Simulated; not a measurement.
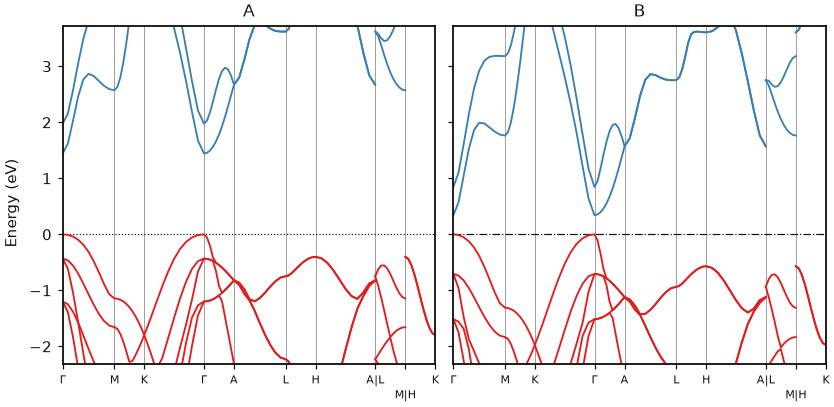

Band structures of two compounds with space group P6_3/mmc and 4 atoms in the cell that differ in one element, each in its own cell. Zero is the valence-band top, or the Fermi level for a metal. DFT, PBE, plane waves, PAW, no spin polarisation.

Which panel is which compound? They are ZnS and ZnSe.

A is ZnS; B is ZnSe. Gaps along the path: ZnS 1.44 eV (direct), at 19.8 Å³ per atom; ZnSe 0.34 eV (direct), at 23.0 Å³ per atom. Going from S to the heavier Se narrows the gap by 1.10 eV.

Run times: of two timed runs behind this (PBE band structure), the shorter took 13 s of wall time and the longer 25 s, on 2 threads of Intel Xeon at 2.5 GHz (Skylake/Cascade Lake). Shared hosts; development build.
